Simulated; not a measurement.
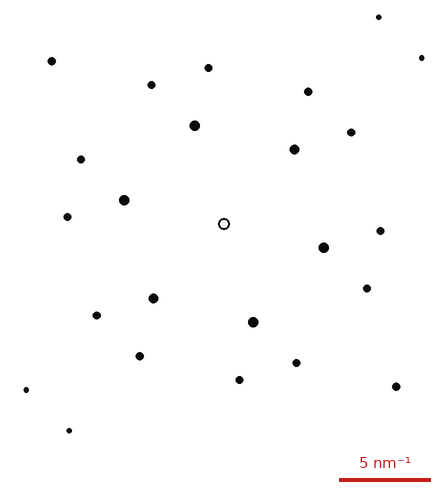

Kinematic zone-axis pattern, calculated for 200 keV electrons with B = 0.3 Å².

Phase: Ni, space group Pm-3n (No. 223), a = 4.341 Å. Structure: coordinates from a relaxation with DFT, LDA (PW92), plane waves (420 eV) with PAW, scalar-relativistic; the starting structure was generated, so it need not be a known form of this composition.

Question: Measure the pattern against the scale bar and name the zone.

Answer: The spots form a hexagonal net with both shortest vectors at d = 3.07 Å, 60.0° apart. They index as 1 0 -1 (itself too weak to see) and 0 1 -1 (itself too weak to see), so the zone axis is [111] (or an equivalent direction of <111>).

Question: Which reflections of this zone are missing, and why?

Answer: Reflections such as 0 1 -1, 1 -1 0, 1 0 -1 are allowed by the space group alone, but for these atoms absent or too weak to see.

Question: List the strongest reflections.

Answer: Strongest reflections with d > 0.87 Å, one of each family (|F|² from tabulated Gaussian fits of the electron scattering factors, times a small damping for the curvature of the Ewald sphere):

```json
{"hkl": "2 -1 -1", "d (Å)": "1.772", "I (strongest = 100)": "100"}
{"hkl": "3 -1 -2", "d (Å)": "1.160", "I (strongest = 100)": "40"}
```

Cost: the run behind this (8 atoms in its input) took 41 s (wall time) on 2 threads (processor not recorded). The program was a development build.
